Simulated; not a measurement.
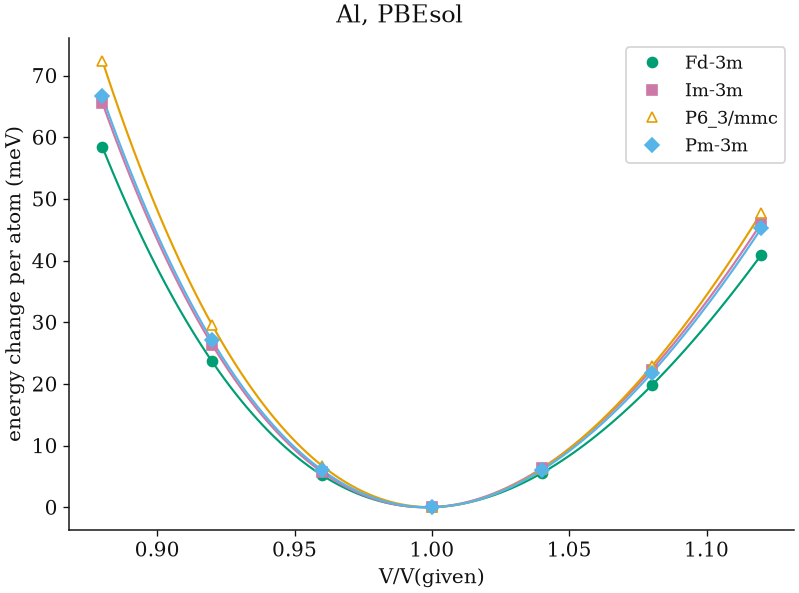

Calculation: plane-wave DFT, scalar-relativistic PAW made under PBE with cores redone for the functional, no dispersion; the given relaxed cell is scaled uniformly, energy at zero smearing counts from the unscaled cell, pressure at the given Fermi-Dirac smearing is positive in compression. Level: PBEsol, no spin polarisation.

```
       setting   value
   wave cutoff  420 eV
smearing width  0.1 eV
```

Energy change per atom against V/V(given), with one curve for each structure, for Al. Each energy curve has its own zero, so the curves don't rank the structures.

Settings that differ: Fd-3m: k mesh 10×10×10; Im-3m: k mesh 15×15×15; P6_3/mmc: k mesh 14×14×8; Pm-3m: k mesh 13×13×13; V(given) differs: Fd-3m 26.93 Å³/atom, Im-3m 16.60 Å³/atom, P6_3/mmc 16.30 Å³/atom, Pm-3m 19.70 Å³/atom.

The fitted equilibrium volumes, smallest first, are P6_3/mmc 16.29, Im-3m 16.56, Pm-3m 19.68, Fd-3m 26.88 Å³/atom. The fitted bulk moduli, smallest first, are Fd-3m 40.0, Pm-3m 61.3, Im-3m 73.0, P6_3/mmc 79.3 GPa.

Cost: 28 timed runs behind this (PBEsol equation of state) needed 0.54 to 1.4 s of wall time each (median 0.69 s), on 2 threads of Arm Neoverse V1 (where recorded). Some hosts were shared with other jobs. The program was a development build.
